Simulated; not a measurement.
## Run report: B48N48H, single-point calculation (part 2 of 2)

Continued. System: B48N48H (defect cell, 97 atoms in the cell). Method: DFT, HSE06, PAW, plane waves; cutoff 420 eV, 1×1×1 k-mesh, Fermi–Dirac smearing of 0.01 eV.

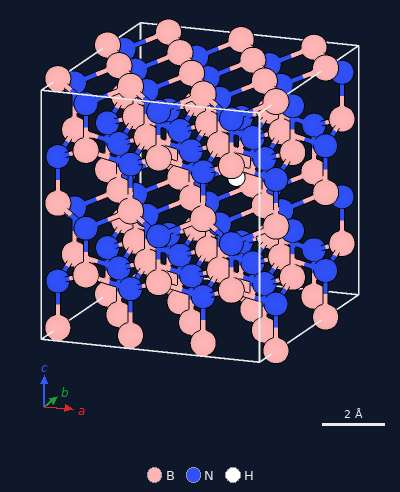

**Figure 1.** The structure (ball-and-stick view of the cell of the calculation, seen slightly off an axis).

The program's output, continued:
```
SCF iter   1: F=—  HF=-26046.779966 eV  |F-HF|=—  |Δ(HF+E_count)|=         —  Δρ=1.35e-5 (↑1.35e-5 ↓1.22e-5)  dr2=1.95e-6  dr2_m=1.90e-7  M=1.000 μB ∫|m|=1.093 μB  β_m=0.30  ethr=1.47e-7  ⟨swp⟩=7.0  Hψ=1467  notcnv=0
preconditioner: auto → none  [insulator: Δε(μ)=3.241 eV  Ē_g=20.082 eV  σ=0.010 eV  W_gap=1.00  n_scr=154 (ndim 8)  ℏωp=30.7 eV  f_vac=0.000  D(μ)=0.00/eV (n_scr^D=0)]
SCF iter   2: F=—  HF=-26046.779968 eV  |F-HF|=—  |Δ(HF+E_count)|=   2.42e-6  Δρ=9.56e-6 (↑9.18e-6 ↓9.56e-6)  dr2=5.85e-7  dr2_m=1.19e-7  M=1.000 μB ∫|m|=1.093 μB  β_m=0.33  ethr=4.65e-10  ⟨swp⟩=5.0  Hψ=1443  notcnv=0
SCF iter   3: F=—  HF=-26046.779968 eV  |F-HF|=—  |Δ(HF+E_count)|=   2.31e-7  Δρ=6.86e-6 (↑6.44e-6 ↓6.86e-6)  dr2=2.42e-7  dr2_m=6.80e-8  M=1.000 μB ∫|m|=1.093 μB  β_m=0.57  ethr=1.45e-10  ⟨swp⟩=5.0  Hψ=1084  notcnv=0  defer=14
SCF iter   4: F=—  HF=-26046.779968 eV  |F-HF|=—  |Δ(HF+E_count)|=   1.23e-7  Δρ=2.58e-6 (↑2.58e-6 ↓2.22e-6)  dr2=5.99e-8  dr2_m=9.72e-9  M=1.000 μB ∫|m|=1.093 μB  β_m=0.55  ethr=6.27e-11  ⟨swp⟩=6.5  Hψ=1503  notcnv=0  defer=4
SCF iter   5: F=—  HF=-26046.779968 eV  |F-HF|=—  |Δ(HF+E_count)|=   2.59e-9  Δρ=1.29e-6 (↑1.29e-6 ↓9.91e-7)  dr2=2.32e-8  dr2_m=1.97e-9  M=1.000 μB ∫|m|=1.093 μB  β_m=0.66  ethr=1.51e-11  ⟨swp⟩=6.0  Hψ=1143  notcnv=0  defer=4
SCF iter   6: F=—  HF=-26046.779968 eV  |F-HF|=—  |Δ(HF+E_count)|=   5.46e-9  Δρ=3.28e-7 (↑2.86e-7 ↓3.28e-7)  dr2=1.73e-9  dr2_m=1.52e-10  M=1.000 μB ∫|m|=1.094 μB  β_m=0.59  ethr=5.91e-12  ⟨swp⟩=5.5  Hψ=1255  notcnv=0  defer=2
SCF iter   7: F=-26046.779968 eV  HF=-26046.779968 eV  |F-HF|=1.60e-10  |Δ(HF+E_count)|=  4.22e-10  Δρ=2.01e-7 (↑1.53e-7 ↓2.01e-7)  dr2=2.80e-10  dr2_m=6.33e-11  M=1.000 μB ∫|m|=1.094 μB  ethr=2.65e-12 (applied; sched 1.00e-12)  ⟨swp⟩=2.0  Hψ=965  notcnv=0
SCF 3 converged in 7 iterations: F = -26046.779968 eV  dr2 = 2.80e-10
  Residual-converged pass: ⟨swp⟩=3.0  Hψ=1040  notcnv=0  max |occ|·‖R‖ = 2.4e-7 eV (tolerance 2.7e-7 eV)  dr2=2.97e-10  dr2_m=6.50e-11  dr2_onsite=1.98e-11  max |Δocc| = 0.0e0
hybrid outer 2: dexx = +2.470e-6 eV, tail = 7.82e-9 eV, Δε = 1.33e-3 eV (about 1.26e-5 eV left of the loop's levels), ΔF = 1.14e-3 eV/Å (tail 7.03e-5)
NSCF: frozen V_eff on 1 k-points
this state was not tested for a lower state beside it, because the functional holds exact exchange (a hybrid, or Hartree-Fock), whose exchange loop this test does not read (fock_operator); the stability check (scf.self_checks: high) cannot read this state: a pseudopotential is PAW: the check reads norm-conserving sets alone
hybrid SCF converged: 2 outer / 13 inner (+9 warm-up), last move |dexx| = 2.47e-6 eV, tail = 7.82e-9 eV
Magnetization: 1.0000 μB (193.0000 up, 192.0000 down)
Absolute magnetization: 1.0957 μB (∫|ρ↑−ρ↓|, with the PAW one-centre terms)
Spin contamination: 0.0025 ħ² per cell (⟨S²⟩ above its minimum at these occupations)
Per-site moments (μB) at R_I (Å): [(0.00019446782512408606, 0.6424634401314779), (-6.176005447605848e-5, 0.6422389754646409), (0.000223058697779712, 0.6424383145152001), (9.67005880937969e-6, 0.6420458993655604), (0.00040532850603300174, 0.64214413846493), (-0.00031388786366839505, 0.6420244488791794), (0.0003504463793774373, 0.6425759111324928), (0.000760716967332225, 0.638704385416218), (0.00037
Free energy (F): -26046.779969 eV
Harris-Foulkes:  -26046.779969 eV  (|F-HF|=1.60e-10)
Internal energy: -26046.779969 eV  (E = F + TS)
E sigma→0 (E₀):  -26046.779969 eV
Fermi energy:    13.978177 eV
--- Per-component energies (eV) ---
  E_band       = 698.947092
  E_kinetic    = 8950.138903
  E_local      = -8360.202947  (includes V_loc(G=0)·N_el)
  E_nonlocal   = 2670.281979
  E_hartree    = 2363.353364
  E_xc         = -3646.053898
  E_vxc        = -4490.687608  (∫ρ·V_xc dr)
  E_exx        = -942.357269  (= α·E_x^exact, valence–valence)
  E_paw        = -9830.692680  (= ΣΔE_a)
  E_vpaw       = -912.579600  (= ΣTr[D̂ρ^β])
  E_aug_tail   = 0.003638  (compensation charges beyond the density's cutoff)
  E_ewald      = -17249.585304
  E_core_change = -1.665752  (= ΣΔE_core)
  E_smearing   = -0.000000  (= −TS)
  E_closure    = -0.000003  (closes the sum)
  Σ components = -26046.779969   (vs F -26046.779969, Δ=3.64e-12)
--- Forces (eV/Å), atoms counted from 1 ---
  atom   1  B     -0.00261362     0.00719175    -0.02389838
  atom   2  B      0.00012279     0.00501029    -0.01823021
  atom   3  B     -0.00203992     0.00755039    -0.02569653
  atom   4  B     -0.00113196     0.00363008    -0.01672328
  atom   5  B     -0.00054835    -0.00191661    -0.02321699
  atom   6  B     -0.00251981     0.00212195    -0.01719218
  atom   7  B     -0.00437491    -0.00308091    -0.02000930
  atom   8  B      0.00221928     0.00138713    -0.03206871
  atom   9  B      0.00151304     0.00608783    -0.02055376
  atom  10  B     -0.00171157     0.00339863    -0.02889598
  atom  11  B     -0.00567146    -0.00111978    -0.02131546
  atom  12  B     -0.10992328    -0.06423790    -0.06216171
  atom  13  B      0.00377369    -0.00291550    -0.01893851
  atom  14  B     -0.00409008     0.00208549    -0.03173215
  atom  15  B     -0.00164790     0.00176957    -0.02434137
  atom  16  B     -0.00074639    -0.00003086    -0.02409100
  atom  17  B      0.00265252    -0.00116851    -0.01930468
  atom  18  B      0.12242502    -0.07164890    -0.06713822
  atom  19  B     -0.00166874     0.00298230    -0.02306506
  atom  20  B      0.00087081     0.12798762    -0.06548944
  atom  21  B      0.00455746    -0.00183666    -0.02144825
  atom  22  B     -0.00054663     0.00178156    -0.02326249
  atom  23  B     -0.00616825     0.00073381    -0.02213859
  atom  24  B     -0.00057831     0.00236672    -0.02162559
  atom  25  B      0.00225849    -0.00427844    -0.02402363
  atom  26  B      0.00156605    -0.00452278    -0.02617544
  atom  27  B     -0.00022303     0.00074970    -0.02783141
  atom  28  B     -0.03133042     0.02001647    -0.03752495
  atom  29  B     -0.00197955    -0.00473852    -0.02252436
  atom  30  B     -0.00039448    -0.00293819    -0.02636676
  atom  31  B      0.00158407    -0.00057667    -0.02848955
  atom  32  B      0.03520873     0.02070276    -0.03795068
  atom  33  B      0.00119056    -0.00263644    -0.02235912
  atom  34  B      0.00035903    -0.00020060    -0.02311087
  atom  35  B     -0.00031249    -0.00171400    -0.02217765
  atom  36  B     -0.00006072    -0.00508547    -0.02321756
  atom  37  B      0.00301316    -0.00496601    -0.02333829
  atom  38  B      0.00046683    -0.00353205    -0.02560955
  atom  39  B      0.00053712    -0.00659369    -0.02021924
  atom  40  B      0.00042441     0.00367185    -0.03192009
  atom  41  B     -0.00681257     0.00359231    -0.01744426
  atom  42  B      0.00595749    -0.00212543    -0.02629011
  atom  43  B     -0.00033974    -0.00071000    -0.02262011
  atom  44  B     -0.00059515    -0.00478234    -0.02353818
  atom  45  B      0.00902742     0.00460356    -0.01909808
  atom  46  B     -0.00374432    -0.00204977    -0.02842940
  atom  47  B      0.00201386    -0.00255573    -0.02692845
  atom  48  B      0.00103868    -0.04364152    -0.03447801
  atom  49  N      0.00000842    -0.00049107     0.02280593
  atom  50  N      0.00598785    -0.00483807     0.02667332
  atom  51  N     -0.00289960    -0.00041732     0.02240559
  atom  52  N     -0.00987673    -0.00608797     0.02521343
  atom  53  N     -0.00137398    -0.00151328     0.02234859
  atom  54  N      0.00019184    -0.00882563     0.03006758
  atom  55  N     -0.00798932    -0.00138535     0.02311238
  atom  56  N     -0.00553810     0.00152578     0.02153967
  atom  57  N     -0.00156418     0.00752409     0.02186470
  atom  58  N     -0.00196560     0.00290630     0.01945158
  atom  59  N      0.00123394     0.00168671     0.02758197
  atom  60  N     -0.02958670    -0.01891724     0.01328840
  atom  61  N      0.00386677    -0.00122346     0.02121156
  atom  62  N      0.00198841     0.00137062     0.02038822
  atom  63  N     -0.00108550     0.00190133     0.02224317
  atom  64  N     -0.00063469     0.00418556     0.02360295
  atom  65  N     -0.00262761     0.00188322     0.02703492
  atom  66  N      0.02241482    -0.01406798     0.01116115
  atom  67  N     -0.00104069     0.00053488     0.02821959
  atom  68  N     -0.00201386     0.03537534     0.00933264
  atom  69  N     -0.00201237     0.00326605     0.02117067
  atom  70  N     -0.00205226     0.01088805     0.02689454
  atom  71  N     -0.00010242     0.00326297     0.02225743
  atom  72  N     -0.00063322     0.01028946     0.02624346
  atom  73  N      0.00195419    -0.00216968     0.02085756
  atom  74  N      0.00218338    -0.00360903     0.02588736
  atom  75  N     -0.03558777     0.01811184     0.03192125
  atom  76  N      0.00284784    -0.00292751     0.01982635
  atom  77  N      0.00331879    -0.00285418     0.02099413
  atom  78  N      0.00102071    -0.00132951     0.02427851
  atom  79  N      0.03330783     0.01734014     0.02649016
  atom  80  N      0.00203306    -0.00268779     0.02018383
  atom  81  N      0.00091296     0.00415835     0.02237708
  atom  82  N      0.00243081     0.00234661     0.02455189
  atom  83  N      0.00415636     0.00192695     0.02229304
  atom  84  N      0.00349260     0.00005454     0.02382137
  atom  85  N     -0.00056754    -0.00342951     0.02126506
  atom  86  N      0.00270732    -0.00143164     0.02365747
  atom  87  N      0.00172509     0.06645250     0.07878760
  atom  88  N      0.00069306    -0.00467870     0.02078029
  atom  89  N      0.05952773    -0.03170684     0.07320992
  atom  90  N     -0.00026972     0.00098240     0.02140476
  atom  91  N     -0.00020519    -0.00007323     0.02390824
  atom  92  N     -0.00015167     0.00094739     0.02201615
  atom  93  N     -0.05973872    -0.03042326     0.07805686
  atom  94  N      0.00178408     0.00044664     0.02012299
  atom  95  N     -0.00010840    -0.03773041     0.03172650
  atom  96  N      0.00201819     0.00168687     0.01767240
  atom  97  H     -0.00316708    -0.00209567     0.04205444
  max |Σ_I F_I| component: 5.51e-5 eV/Å
--- Band table (eV) ---
  k-point 0 ↑: bands = ["-11.4864", "-10.7725", "-10.6821", "-10.5218", "-9.9875", "-9.8326", "-9.7522", "-9.3821", "-9.1935", "-9.0885", ... 80 levels left out ..., "3.0026", "3.0257", "3.0508", "3.0698", "3.1119", "3.2541", "3.4207", "3.4741", "3.7770", "3.8554", "3.9942", "4.0835", "4.3138", "4.3588", "4.4394", "4.4720", "4.5676", "4.6995", "4.7706", "4.7796", "4.8096", "4.8278", "4.8611", "4.9521", "5.0693", "5.0919", "5.1225", "5.1619", "5.2113",
      "5.2811", "5.3216", "5.3437", "5.3650", "5.3999", "5.5583", "5.6173", "5.6763", "5.9174", "5.9682", "5.9956", "6.0101", "6.0816", "6.0934", "6.1262", "6.1480", "6.1843", "6.2030", "6.2201", "6.2559", "6.2885", "6.3471", "6.4198", "6.4268", "6.4726", "6.4961", "6.5151", "6.5868", "6.7955", "6.8954", "7.0819", "7.1117", "7.1381", "7.1669", "7.1788", "7.2645", "7.2724", "7.2972", "7.3232", "7.3343",
      "7.3474", "7.3769", "7.3960", "7.4255", "7.4926", "7.5588", "7.5751", "7.5982", "7.6196", "7.6613", "7.7050", "7.7388", "7.8142", "7.8447", "7.9333", "7.9835", "8.0276", "8.2551", "8.3020", "8.3270", "8.4073", "8.4160", "8.5082", "8.7387", "8.9770", "8.9928", "9.2008", "9.2232", "9.3180", "9.3718", "9.4463", "9.8678", "10.2254", "12.3572", "18.0651", "18.2193", "18.6310", "18.9266", "19.0169", "19.1442",
      "19.2992", "19.3700", "19.4050", "19.5137", "19.5468", "19.5639", "19.5946", "19.6831", "19.7326", "19.7897", "19.8590", "19.9275", "19.9721", "20.0513", "20.0665", "20.0932", "20.1481", "20.1947", "20.3207", "20.3906", "20.4414", "20.5387", "20.5700", "20.6577", "20.9691", "21.0309", "21.0810", "21.1327", "21.1969", "21.2544", "21.3107", "21.3511", "21.4668", "21.5274", "21.5452", "21.6595", "21.7057", "21.7672", "21.8839", "22.0264",
      "22.0938", "22.1506", "22.2537", "22.3965", "22.5104", "22.5402", "22.5667", "22.6005", "22.6151", "22.6457", "22.7179", "22.7694", "22.8327", "22.8783", "22.9131", "22.9463", "22.9856", "23.0016", "23.0108", "23.0449", "23.0569", "23.0895", "23.1949", "23.2243", "23.2812", "23.3208", "23.3678", "23.4330", "23.4698", "23.5069", "23.5567", "23.6136", "23.6697", "23.6910", "23.7172", "23.8527", "23.9202", "23.9762", "24.0231", "24.0635",
      "24.1068", "24.1262", "24.1800", "24.2496", "24.3139", "24.3704", "24.4237", "24.5259", "24.6202", "24.6693", "24.7143"]
  k-point 0 ↓: bands = ["-11.4561", "-10.7336", "-10.6605", "-10.5007", "-9.9579", "-9.8090", "-9.7335", "-9.3581", "-9.1699", "-9.0689", ... 80 levels left out ..., "3.0174", "3.0433", "3.0669", "3.0887", "3.1282", "3.2753", "3.4391", "3.4941", "3.8129", "3.8744", "4.0130", "4.1010", "4.3320", "4.3815", "4.4569", "4.4880", "4.5834", "4.7246", "4.7946", "4.8065", "4.8269", "4.8443", "4.8710", "4.9667", "5.0892", "5.1067", "5.1420", "5.1770", "5.2262",
      "5.3160", "5.3347", "5.3613", "5.3762", "5.4138", "5.5770", "5.6406", "5.6926", "5.9430", "6.0017", "6.0153", "6.0255", "6.1029", "6.1082", "6.1391", "6.1792", "6.2098", "6.2186", "6.2368", "6.2772", "6.3018", "6.3703", "6.4395", "6.4432", "6.4875", "6.5159", "6.5322", "6.6009", "6.8120", "6.9224", "7.1001", "7.1318", "7.1548", "7.1818", "7.1961", "7.2817", "7.2910", "7.3220", "7.3368", "7.3511",
      "7.3664", "7.3901", "7.4067", "7.4415", "7.5104", "7.5805", "7.5952", "7.6192", "7.6349", "7.6795", "7.7187", "7.7534", "7.8308", "7.8629", "7.9468", "7.9975", "8.0448", "8.2695", "8.3175", "8.3437", "8.4220", "8.4346", "8.5229", "8.7542", "8.9928", "9.0116", "9.2222", "9.2384", "9.3343", "9.3920", "9.4618", "9.8853", "10.2409", "15.5991", "18.0727", "18.2719", "18.6439", "18.9366", "19.0295", "19.1604",
      "19.3112", "19.3801", "19.4225", "19.5286", "19.5586", "19.5735", "19.6085", "19.6995", "19.7461", "19.8033", "19.8699", "19.9385", "19.9846", "20.0602", "20.0751", "20.1058", "20.1602", "20.2059", "20.3368", "20.4024", "20.4562", "20.5501", "20.5845", "20.6697", "20.9815", "21.0582", "21.0921", "21.1435", "21.2166", "21.2737", "21.3216", "21.3627", "21.4904", "21.5400", "21.5552", "21.6828", "21.7194", "21.7822", "21.9057", "22.0382",
      "22.1144", "22.1618", "22.2781", "22.4520", "22.5463", "22.5671", "22.5783", "22.6222", "22.6335", "22.6597", "22.7354", "22.7955", "22.8669", "22.8923", "22.9294", "22.9621", "22.9986", "23.0152", "23.0257", "23.0583", "23.0676", "23.1001", "23.2221", "23.2465", "23.2917", "23.3381", "23.3897", "23.4467", "23.4803", "23.5198", "23.5678", "23.6306", "23.6868", "23.7049", "23.7271", "23.8784", "23.9388", "23.9921", "24.0391", "24.0748",
      "24.1202", "24.1433", "24.1934", "24.2642", "24.3297", "24.3847", "24.4375", "24.5448", "24.6339", "24.6918", "24.7330"]
--- Löwdin populations: 97 sites ---
  site symbol       q [e]    m [muB]
     0      B      2.6541     0.0005
     1      B      2.6537    -0.0003
     2      B      2.6541     0.0006
     3      B      2.6537    -0.0002
     4      B      2.6542     0.0010
     5      B      2.6534    -0.0009
     6      B      2.6543     0.0006
     7      B      2.6550     0.0001
     8      B      2.6543     0.0006
     9      B      2.6544    -0.0002
    10      B      2.6531     0.0003
    11      B      2.6845     0.0026
    12      B      2.6544     0.0008
    13      B      2.6549    -0.0004
    14      B      2.6538    -0.0000
    15      B      2.6548     0.0007
    16      B      2.6530     0.0002
    17      B      2.6844     0.0015
    18      B      2.6530     0.0002
    19      B      2.6846     0.0021
    20      B      2.6539     0.0004
    21      B      2.6542    -0.0002
    22      B      2.6539     0.0004
    23      B      2.6542    -0.0001
    24      B      2.6537     0.0000
    25      B      2.6544     0.0005
    26      B      2.6534    -0.0005
    27      B      2.6584     0.0172
    28      B      2.6533     0.0001
    29      B      2.6544     0.0006
    30      B      2.6534    -0.0003
    31      B      2.6585     0.0176
    32      B      2.6530     0.0001
    33      B      2.6542     0.0006
    34      B      2.6534     0.0001
    35      B      2.6541     0.0004
    36      B      2.6533     0.0001
    37      B      2.6544     0.0005
    38      B      2.6542     0.0009
    39      B      2.6610     0.0051
    40      B      2.6542     0.0010
    41      B      2.6608     0.0049
    42      B      2.6534     0.0000
    43      B      2.6540     0.0003
    44      B      2.6542     0.0010
    45      B      2.6608     0.0050
    46      B      2.6534    -0.0004
    47      B      2.6580     0.0171
    48      N      5.3151     0.0004
    49      N      5.3150    -0.0001
    50      N      5.3151     0.0002
    51      N      5.3149    -0.0003
    52      N      5.3150     0.0006
    53      N      5.3147    -0.0003
    54      N      5.3148     0.0033
    55      N      5.3152     0.0024
    56      N      5.3150     0.0034
    57      N      5.3153     0.0024
    58      N      5.3162     0.0007
    59      N      5.3144     0.0283
    60      N      5.3147     0.0031
    61      N      5.3150     0.0024
    62      N      5.3149    -0.0001
    63      N      5.3151     0.0002
    64      N      5.3162     0.0008
    65      N      5.3142     0.0287
    66      N      5.3161     0.0008
    67      N      5.3144     0.0283
    68      N      5.3150     0.0003
    69      N      5.3150    -0.0001
    70      N      5.3150     0.0003
    71      N      5.3149    -0.0002
    72      N      5.3147     0.0002
    73      N      5.3153    -0.0000
    74      N      5.3164     0.0197
    75      N      5.3146     0.0020
    76      N      5.3147     0.0010
    77      N      5.3155    -0.0000
    78      N      5.3164     0.0186
    79      N      5.3145     0.0020
    80      N      5.3146     0.0020
    81      N      5.3156     0.0002
    82      N      5.3149     0.0006
    83      N      5.3155     0.0001
    84      N      5.3147     0.0009
    85      N      5.3155    -0.0000
    86      N      5.3153     0.0543
    87      N      5.3147    -0.0004
    88      N      5.3152     0.0541
    89      N      5.3148    -0.0004
    90      N      5.3150     0.0012
    91      N      5.3155     0.0001
    92      N      5.3152     0.0540
    93      N      5.3148    -0.0003
    94      N      5.3168     0.0188
    95      N      5.3147     0.0022
    96      H      0.8641     0.5591
  spilling = 0.003885 (of n_electrons = 385.000000)
```

Results in brief:

```tsv
quantity	value
outcome	converged
electrons treated	385
free energy	−26046.7800 eV
Fermi energy	13.978 eV
net moment of the cell	1.00 μB
largest force (length of the vector)	0.157 eV/Å
hardware	8 threads of Intel Xeon, 18 GiB of memory available, shared host
wall time	2.4 min (CPU time 17 min)
peak memory	3.5 GiB
```

The program warns: no lower state was ruled out. The k-point mesh may be coarse for a cell of this size, so the results may not be converged.
